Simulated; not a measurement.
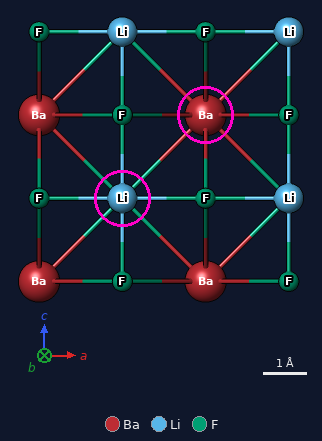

Perfect BaLiF3. A ball-and-stick model of the atoms within 5.0 Å of one point, in a slice 5.0 Å thick across the line of sight, seen along the b axis.

The calculation used DFT, PBEsol, PAW, plane waves. Set-up: plane-wave cutoff 420 eV; k-point mesh 1 × 1 × 1; mesh shifted by (0.25, 0.25, 0.25); collinear spin. Fermi-Dirac smearing of 0.01 eV. The axes drawn are those of the host's conventional cell.

A barium atom is replaced by magnesium and a lithium atom is replaced by barium, the two sites 3.4 Å apart at the ringed places, in charge state 0. The supercell has 40 sites, and the atoms are relaxed at the host's cell.

Predict the relaxed surroundings of the defect.

Answer. In the host the Ba atom has 12 F at 2.80 Å; the Mg atom ends with 4 F at 1.99 to 2.16 Å. In the host the Li atom has 6 F at 1.98 Å; the Ba atom ends with 6 F at 2.30 to 2.58 Å. Of the host's atoms, a fluorine atom moves furthest from its site, by 0.91 Å. The Mg atom itself moves 0.89 Å from where it was put. The Ba atom itself moves 0.79 Å from where it was put. The cell's net moment is 1.00 μB.

The relaxed defect, seen from the same direction:

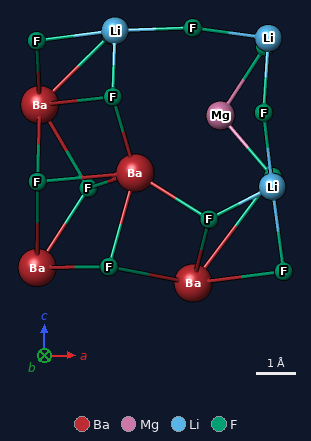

Limits of the set-up: the periodic images lie only 7.9 Å apart, so the values are limited by the cell's size.

Cost: the PBEsol relaxation behind this (40 atoms in its input) needed 65 s of wall time on 8 threads of Intel Xeon Platinum 8175M. Launch command: `dft run in.yaml --threads 8 --pin off --max-ram 13300MiB --runs-dir r --events-out ev --progress --plain`. The machine was shared with other jobs. The program was a development build.
